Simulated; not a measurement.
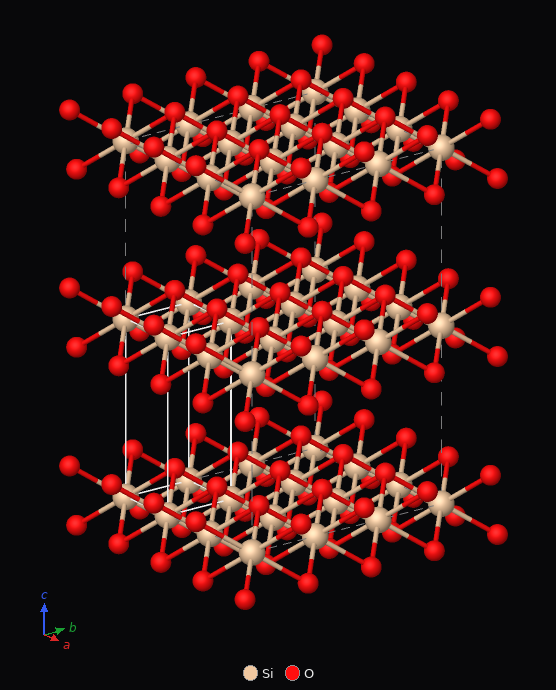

View slightly off an axis, drawn as a ball-and-stick model. One conventional unit cell is drawn solid; the view covers 3×3×2 cells. A few atoms beyond the faces are included.

SiO₂, space group P-3m1 (No. 164), a = 2.69 Å, b = 2.69 Å, c = 4.60 Å, α = 90.00°, β = 90.00°, γ = 120.00°.

Computational set-up: unnamed code, DFT HSE06, scalar-relativistic, plane waves, PAW, a basis cut at 420 eV, k-grid 6×6×4, Gaussian smearing of 0.02 eV, no spin polarisation.

Question: Is the electronic structure metallic or gapped?

Answer: An insulator at this level, with a gap of 8.13 eV, indirect; the smallest direct gap is 8.39 eV.

Question: Under what pressure is the structure?

Answer: The computed pressure is -6.2 GPa (stretched: it would shrink). The stress isn't hydrostatic: its largest component is 7.1 GPa in size.

The structure comes from a structure type filled with these elements by a generator (whether the compound takes this form wasn't checked). Earlier steps of the study may have refined or changed the cell and positions. A calculation with the program used it as input.

At this level of theory the cell isn't at rest (stretched, at -6 GPa and force components up to 0.7 eV/Å), so its distances can differ from those at equilibrium, the more so the softer the solid.

The HSE06 single point behind this (3 atoms in its input) took 69 s of wall time on one thread of Intel Xeon 6975P-C (Granite Rapids), with a peak memory of 0.7 GiB. Launch command: `dft run input.yaml --threads 1 --pin off --max-ram 2560MiB --backend cpu --events-out ev --progress --plain --runs-dir out`. The host was shared with other jobs. The program was a development build.
